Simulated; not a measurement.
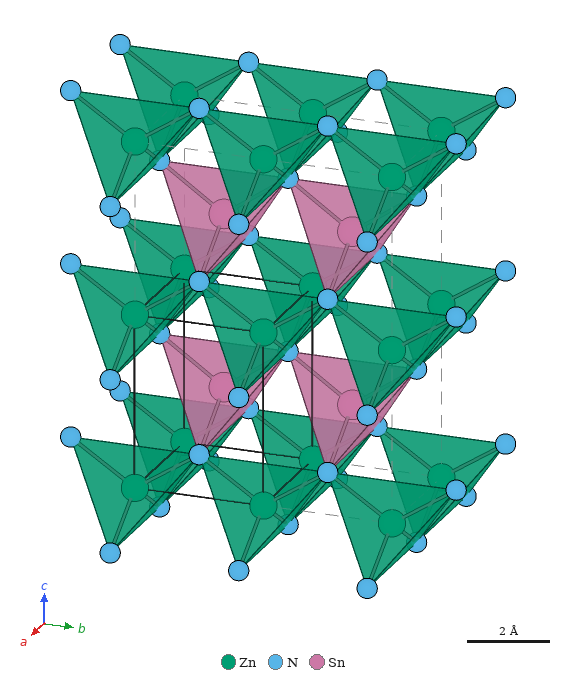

Structure drawing (polyhedral), viewed from a general direction. The picture spans 1×2×2 cells, one simulation cell being drawn with solid lines. Some atoms of the next cells are drawn as well.

Input file:
```yaml
crystal:
  lattice:
    - [3.3820201418, 0.0, 0.0]
    - [0.0, 3.3820201418, 0.0]
    - [0.0, 0.0, 4.556771448]
  atoms:
    - { symbol: Zn, position: [0.0, 0.0, 0.0] }
    - { symbol: "N", position: [0.0, 0.5, 0.2427613364] }
    - { symbol: Sn, position: [0.5, 0.5, 0.5] }
    - { symbol: "N", position: [0.5, 0.0, 0.7572386636] }
kpoints:
  mp_grid: { grid: [8, 8, 6] }
  band_path:
    path:
      - [0.0, 0.0, 0.0]
      - [0.0, 0.5, 0.0]
      - [0.5, 0.5, 0.0]
      - [0.0, 0.0, 0.5]
      - [0.0, 0.5, 0.5]
      - [0.5, 0.5, 0.5]
    npoints: 1
hamiltonian:
  xc: r2scan
scf:
  occupations: { method: fermi_dirac, width: 0.02 }
  n_extra_bands: 5
output:
  forces: true
  stress: true
  eigenvalues: true
```

Computational set-up: DFT, r2SCAN, plane waves, PAW, a 500 eV plane-wave basis, an 8×8×6 mesh of k-points, Fermi-Dirac smearing of 0.02 eV, no spin polarisation.

### Classify it as metallic or gapped, with the value.

A semiconductor at this level, with a gap of 0.32 eV, direct.

### Under what pressure is the structure?

The computed pressure is 4.8 GPa (compressed: it would expand). The stress isn't hydrostatic: its largest component is 5.9 GPa in size.

Provenance: a structure type filled with these elements by a generator (whether the compound takes this form wasn't checked). The cell was then strained or its atoms displaced on purpose. The program was used for an electronic-structure calculation on it.

At this level of theory the cell isn't at rest (compressed, at 5 GPa), so its distances can differ from those at equilibrium, the more so the softer the solid.

Timing: the r2SCAN single point behind this (4 atoms in its input) took 6.8 s on 4 threads (processor not recorded). The program was a development build.
